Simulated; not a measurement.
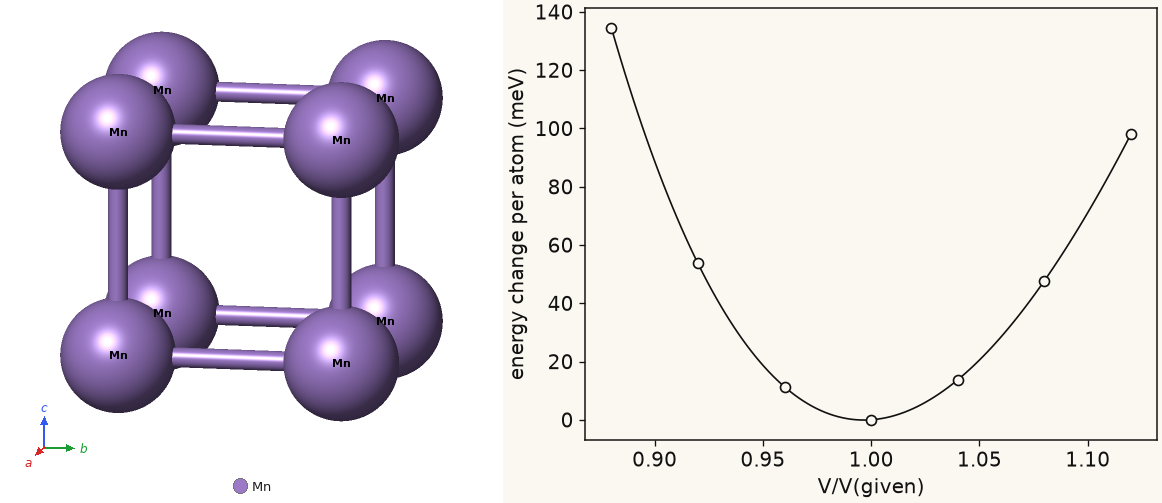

Calculation: plane-wave DFT, scalar-relativistic PAW made under PBE with cores redone for the functional, no dispersion; the given relaxed cell is scaled uniformly, energy at zero smearing counts from the unscaled cell, pressure at the given Fermi-Dirac smearing is positive in compression. Level: PBE, no spin polarisation.

```
       setting     value
   wave cutoff    420 eV
smearing width    0.1 eV
        k mesh  22×22×22
```

Cell as given: a = 2.285 Å, b = 2.285 Å, c = 2.285 Å, α = 90.00°, β = 90.00°, γ = 90.00°; 1 atom.

Caption: Energy change per atom against V/V(given) for Mn, space group Pm-3m (No. 221). The conventional cell is drawn beside the plot.

V(given) is 11.92 Å³/atom.

A third-order Birch–Murnaghan fit gives V0 = 11.88 Å³/atom, B0 = 213 GPa and B′ = 4.3. The energy change per atom is 135 meV at V/V(given) 0.88 and 98 meV at 1.12; the lowest computed point is at V/V(given) 1.00 (0 meV), and no other minimum shows.

Note: held non-magnetic: a magnetic state may lie lower.

One of the inputs:
```
crystal:
  lattice:
    - [2.2537547915, 0.0, 0.0]
    - [0.0, 2.2537547915, 0.0]
    - [0.0, 0.0, 2.2537547915]
  atoms:
    - { symbol: Mn, position: [0.0, 0.0, 0.0] }
hamiltonian:
  xc: pbe
  pseudopotentials:
    kind: paw
    paw:
      Mn: "pseudopotentials/Mn.paw"
basis:
  ecutwfc: 420
  fft_grid_basis: typed
kpoints:
  mp_grid: { grid: [22, 22, 22], shift: [0, 0, 0] }
magnetization:
  spin_polarized: false
scf:
  occupations: { method: fermi_dirac, width: 0.1 }
output:
  stress: true
```

Run times: 7 timed runs behind this (PBE equation of state) needed 4.5 to 6.3 s of wall time each (median 5.5 s), on one thread (processor not recorded). The program was a development build.
